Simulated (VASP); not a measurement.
Input file:

```
SYSTEM = Cu
PREC = Accurate ; ENCUT = 520
EDIFF = 1E-6 ; ISMEAR = 0
SIGMA = 0.1 ; LREAL = .False.
LASPH = .True. ; NELM = 100
ALGO = Normal ; ISIF = 2
LWAVE = .False. ; LCHARG = .True.
METAGGA = R2SCAN ; LMIXTAU = .True.
LELF = .True. ; LVHAR = .True.
NBANDS = 24 ; ISTART = 1
```

Launched as:

```sh
cat potpaw_PBE.64/Cu/POTCAR > POTCAR
cp INCAR.step1 INCAR
mpirun -np 1 vasp_std > vasp.out
cp INCAR.step2 INCAR
mpirun -np 1 vasp_std > vasp.out
```

Below, planes, directions and counts refer to the conventional cell (a = 4.07 Å, b = 4.07 Å, c = 2.44 Å, α = 90.00°, β = 90.00°, γ = 120.00°).

Space group P6/mmm; a generated structure, not necessarily the stable one.

These are results of Kohn-Sham DFT of a periodic cell, r2SCAN, VASP PAW PBE potentials, recommended in VASP, not measurements.

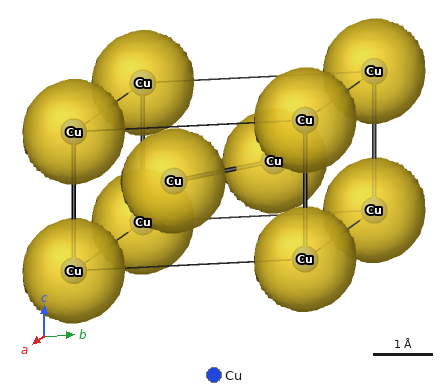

Cu. Isosurface of the valence electron density at 0.5 e/Å³ (yellow), seen slightly off an axis. Sticks mark near contacts.

The density is the valence pseudo-density of a PAW calculation; it isn't the true density close to the nuclei.

Which contacts does the surface bridge?

Answer. At this value the density breaks into separate islands; it holds about 80 % of the electrons treated as valence. It bridges none of the near contacts. It is pinched off along the sampled Cu–Cu (2.35 Å) and Cu–Cu (2.44 Å) contacts. On the grid the lowest density along these lines, outside the cores, is 0.35 e/Å³ (Cu–Cu, 2.35 Å) and 0.3 e/Å³ (Cu–Cu, 2.44 Å).

The r2SCAN single point behind this (3 atoms in its input) took 6.1 min of wall time on one MPI rank of Intel Xeon 6975P-C (Granite Rapids). The host was shared, so the time is rough.
